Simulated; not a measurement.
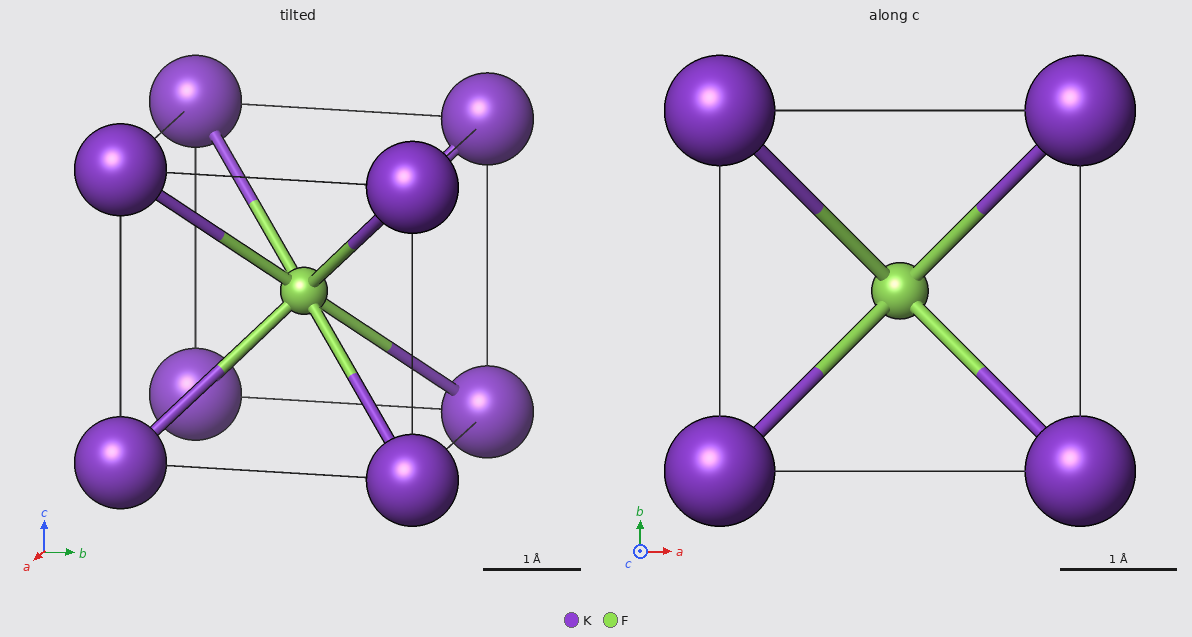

The figure gives a ball-and-stick picture of the atoms, viewed slightly off an axis and along the c axis. One conventional unit cell is framed, with atoms on its boundary repeated.

KF, caesium chloride (CsCl, B2) type, space group Pm-3m (No. 221), a = 3.131 Å, b = 3.131 Å, c = 3.131 Å, α = 90.00°, β = 90.00°, γ = 90.00°. Source of the structure: a structure type filled with these elements by a generator (whether the compound takes this form wasn't checked). The cell was then strained or its atoms displaced on purpose. It went into a calculation with the program.

This one geometry was computed with an electronic-structure code (DFT, plane waves, PAW) at three levels of theory: HSE06, r2SCAN and PBE. It was relaxed with r2SCAN and then strained.

Question: Which level gives the highest pressure at this volume, and what does that say about its equilibrium volume?

Answer: Highest: PBE (5.3 GPa), which points to the largest equilibrium volume. Lowest, with the smallest volume: r2SCAN (2.2 GPa). Levels within 0.5 GPa of each other can't be told apart.

Question: How does the band gap change with the level of theory?

Answer: PBE: a gap of 7.18 eV, indirect; r2SCAN: a gap of 8.11 eV, indirect; HSE06: a gap of 9.31 eV, indirect.

Question: Collect the results in a table.

Answer:
| level | cutoff (eV) | k-mesh of the run's cell | gap (eV) | pressure (GPa) |
| --- | --- | --- | --- | --- |
| HSE06 | 420 | 6×6×6 | 9.31 | 3.9 |
| r2SCAN | 500 | 8×8×8 | 8.11 | 2.2 |
| PBE | 420 | 8×8×8 | 7.18 | 5.3 |

Gaps are taken on the k-mesh, the band path or extra points of each run.

Wall times with 2 atoms in the input: PBE single point, 4.3 s; r2SCAN single point, 5.2 s; HSE06 single point, 90 s. They ran on 4 threads (processor not recorded). Launch command: `dft run input.yaml --threads 4 --pin off --max-ram 3686MiB --backend cpu --events-out ev --progress --plain --runs-dir out`. Each time covers all that its run computed. The program was a development build.
